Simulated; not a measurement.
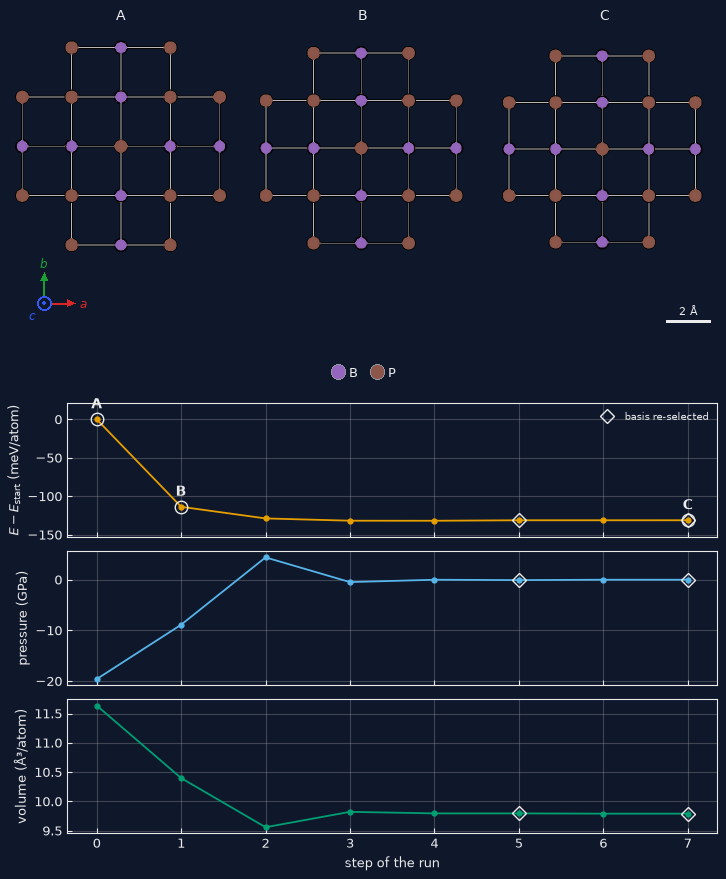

Frames of a relaxation of a crystal of BP (built on the LiH-225 type type), marked on the history of the run. The picture is a ball-and-stick view of the conventional cell (4 times the calculation's cell), seen along the c axis. Lengths and directions refer to the drawn axes.

These are results of DFT, PBEsol, plane waves, PAW, not measurements. (plane-wave cutoff 420 eV; k-point mesh 8 × 8 × 8; occupations fermi dirac; smearing width 0.03 eV; no spin polarisation; cell and atoms relaxed; force threshold 0.01 eV/Å; at most 120 steps)

What happens along the run?

Answer. No atom moves by more than 0.005 Å relative to the cell. The drawn cell changes as follows: a = b = c 4.532 → 4.279 Å (−5.6 %); the volume changes by −15.9 %. Near-neighbour distances that change, for instance: B–P 2.266 → 2.139 Å. The space group stays Fm-3m (No. 225). Over 5 accepted moves (7 points after the start) the energy falls by 131 meV per atom. All forces vanish by symmetry, so only the cell relaxes. The pressure goes from −19.59 to 0.00 GPa. At 2 points the geometry stayed and the basis and grid were re-selected for the new cell (energy shift of 0.6 meV per atom at most each time). Energy changes below include the shifts from bases selected anew. From step 0 to 1: volume −10.6 %, energy −114 meV per atom. From step 1 to 7: volume −5.8 %, energy −17.5 meV per atom.

Run time: the PBEsol relaxation behind this (2 atoms in its input) took 4.5 s on 2 threads of Arm Neoverse N1, with a peak memory of 0.26 GiB. The command was `dft run input.yaml --threads 2 --pin off --max-ram 2211MiB --backend cpu --events-out ev --progress --plain --runs-dir out`. The host was shared, and the program was a development build.
